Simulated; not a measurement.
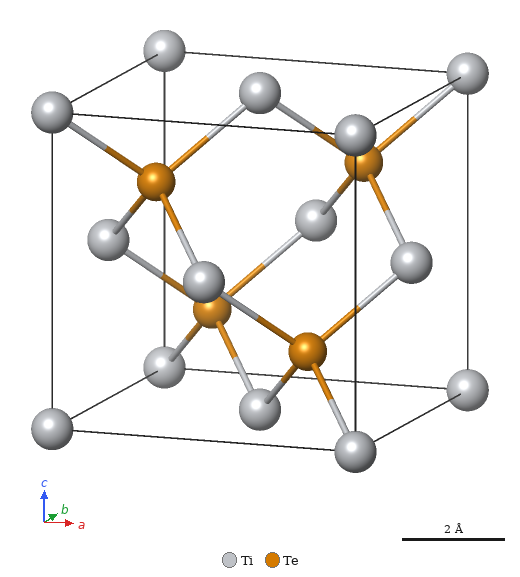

Reference structure: solid TiTe (built on the zincblende type). Style: ball-and-stick. Shown: the conventional cell (4 times the calculation's cell), slightly off an axis. Lengths and directions refer to the drawn axes.

All numbers below come from DFT PBE, scalar-relativistic, plane waves, PAW. Set-up: plane-wave cutoff 420 eV; k-point mesh 10 × 10 × 10; occupations gaussian; smearing width 0.05 eV; collinear spin.

Now this is done to it. All lengths are scaled by −0.6 % (volume −1.8 %), the atoms keeping their fractional coordinates. No relaxation follows.

> What is the effect?

Near-neighbour distances before and after: Te–Ti 2.760 → 2.743 Å. The space group stays F-43m (No. 216). Energy change: +1.8 meV per atom. The pressure goes from 0.1 to 0.9 GPa. All forces vanish by symmetry. The absolute magnetisation stays at 2.16 μB per cell.

Of two timed runs behind this (PBE single point; inputs of 2 atoms), the shorter took 9.9 s of wall time and the longer 10 s, on 2 threads of Arm Neoverse V1. The hosts were shared, so the times are rough. The program was a development build.
